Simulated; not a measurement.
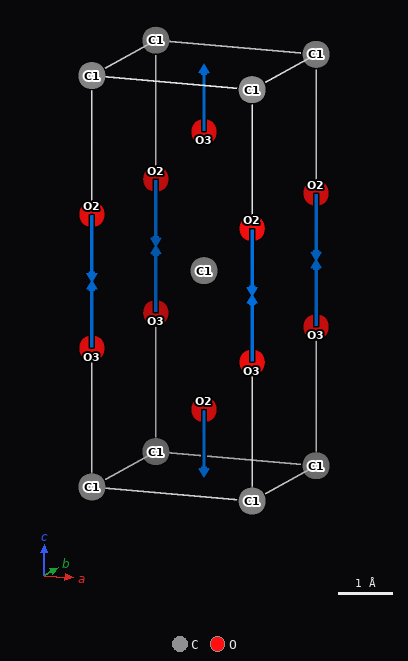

A relaxation of crystalline CO2 (built on the CrSi2-139 type type). The starting structure is drawn; blue arrows show the displacements (the part carried along by the change of the cell is left out), magnified 2 times.

Style: ball-and-stick. Shown: the conventional cell (2 times the calculation's cell), from a free direction. Lengths and directions refer to the drawn axes.

Computed with DFT, PBEsol, plane waves, PAW. Set-up: plane-wave cutoff 420 eV; k-point mesh 10 × 10 × 10; occupations fermi dirac; smearing width 0.03 eV; no spin polarisation; cell and atoms relaxed; force threshold 0.01 eV/Å; at most 120 steps.

Question: Which element moves most?

Answer: Oxygen: up to 0.68 Å, against 0.00 Å for carbon.

Question: What did the optimiser do to the structure, and how much energy did it gain?

Answer: Over 16 accepted moves (19 points after the start) the energy falls by 1625 meV per atom. The largest force component goes from 1 to 0.00038 eV/Å. Pressure: −27.88 GPa at the start and 0.00 GPa at the end. At 3 points the geometry stayed and the basis and grid were re-selected for the new cell (energy shift of 1.3 meV per atom at most each time). The largest moves relative to the cell, 0.68 Å, are those of O2 and O3. O3 goes along +c. C stays in place. The volume changes by −23.1 %, with a = b 3.239 → 2.702 Å (−16.6 %), c 7.918 → 8.744 Å (+10.4 %). Among the contacts that change: O2–O3 2.575 → 1.475 Å. New near contacts form: O2–O3 (2.58 → 1.47 Å). The space group stays I4/mmm (No. 139).

Cost: the PBEsol relaxation behind this (3 atoms in its input) took 32 s of wall time on 2 threads of Arm Neoverse V1, with a peak memory of 0.36 GiB. Launch command: `dft run input.yaml --threads 2 --pin off --max-ram 2211MiB --backend cpu --events-out ev --progress --plain --runs-dir out`. The host was shared, and the program was a development build.
